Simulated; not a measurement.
Zn2SeS

Input file:

```
crystal:
  lattice:
    - [1.8332407586, 1.0584220455, 6.0073609933]
    - [-1.8332407586, 1.0584220455, 6.0073609933]
    - [0.0, -2.116844091, 6.0073609933]
  atoms:
    - { symbol: S, position: [1.0, 0.0, 0.0] }
    - { symbol: Se, position: [0.5, 0.5, 0.5] }
    - { symbol: Zn, position: [0.2536465888, 0.2536465888, 0.2536465888] }
    - { symbol: Zn, position: [0.7463534112, 0.7463534112, 0.7463534112] }
kpoints:
  mp_grid: { grid: [6, 6, 6] }
hamiltonian:
  xc: pbe
scf:
  occupations: { method: fermi_dirac, width: 0.02 }
  n_extra_bands: 5
output:
  forces: true
  stress: true
  eigenvalues: true
  write_density: true
  write_potential: true
  elf: true
  volumetric_format: npy
```

Launched as:

```sh
dft run input.yaml --threads 4 --pin off --max-ram 3686MiB --backend cpu --events-out ev --progress --plain --runs-dir out
```

Below, planes, directions and counts refer to the conventional cell (a = 3.67 Å, b = 3.67 Å, c = 18.02 Å, α = 90.00°, β = 90.00°, γ = 120.00°).

Space group R-3m; started from the ordered alloy on rocksalt lattice prototype, which need not be the ambient phase; computed pressure about 2 GPa in this cell.

Theory: DFT, PBE, plane waves, PAW.

### Predict the valence pseudo-density and electron localisation function between the atoms.

Zn–S (2.56 Å): the density is about 0.33 e/Å³ at the midpoint; the ELF peaks at about 0.85 in the valence shell of S, 0.8 Å from its nucleus, and is about 0.45 at the midpoint.
Zn–Se (2.63 Å): the density is about 0.32 e/Å³ at the midpoint; the ELF is about 0.50 at the midpoint.

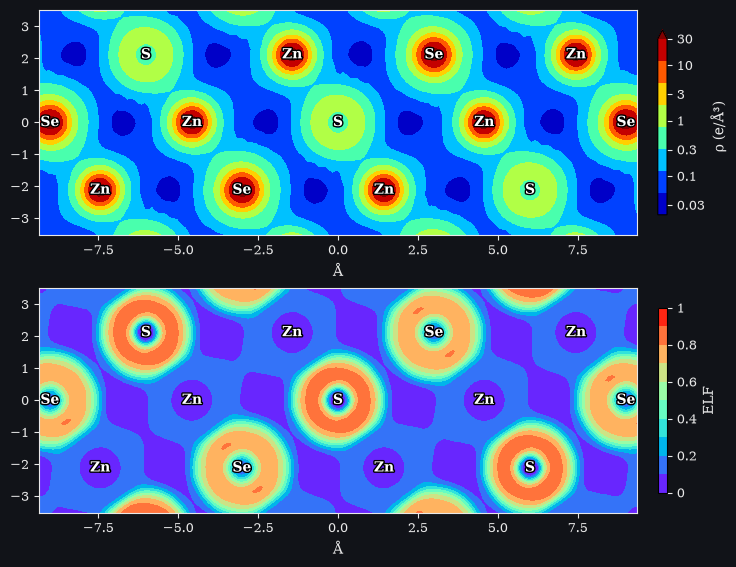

Computed valence pseudo-density and electron localisation function on the (110) plane of the conventional cell, in this order. 

In a PAW calculation such maps are meaningful between the atoms, not at the nuclei.

The PBE single point behind this (4 atoms in its input) took 1.8 s of wall time on 4 threads (processor not recorded). The program was a development build.
